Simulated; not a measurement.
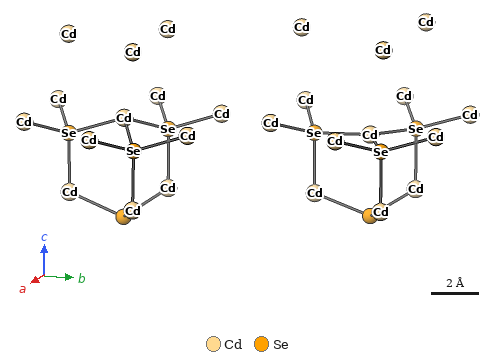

Two geometries of a defect cell of composition Cd$_{48}$Se$_{47}$ (cell charge +1), drawn at one scale. One is the start of a relaxation, the other its converged end. The picture is a ball-and-stick view of the atoms within 5.0 Å of the atom that moves most (axes of the cell of the calculation (origin shifted)), seen slightly off an axis.

Computed with DFT, PBEsol, PAW, plane waves. Set-up: plane-wave cutoff 420 eV; k-point mesh 1 × 1 × 1; mesh shifted by (0.25, 0.25, 0.25); collinear spin; atoms relaxed in a fixed cell; force threshold 0.03 eV/Å; at most 80 steps.

Which one is relaxed?

The right one is the relaxed one. Over 6 geometry steps the energy falls by 0.685 eV per cell of the calculation. The largest force component goes from 0.59 to 0.0081 eV/Å. The atom that moves furthest is a Cd atom (0.73 Å along −c). Largest moves by element: Cd 0.73 Å, Se 0.12 Å. The cell doesn't change. Near-neighbour distances that change, for instance: Cd–Se 2.665 → 2.559 Å, Cd–Se 2.598 → 2.664 Å, Cd–Se 2.576 → 2.637 Å, Cd–Se 2.676 → 2.634 Å. Bond angles that change, for instance: Cd–Se–Cd 110.3° → 92.7°, Cd–Se–Cd 108.5° → 92.7°, Se–Cd–Se 108.8° → 119.9°. The program noted that the starting moments weren't kept.

Limits of the set-up: the cell is charged, on a uniform background, and energies carry no finite-size correction.

Run time: the PBEsol relaxation behind this (95 atoms in its input) took 24 s (wall time) on one NVIDIA GB200 GPU, with 8 threads of Arm Neoverse V2. The command was `dft run in.yaml --threads 8 --pin off --max-ram 118750MiB --runs-dir r --events-out ev --progress --plain --backend cuda --devices 0, --max-vram 170GiB`. The host was shared, and the program was a development build.
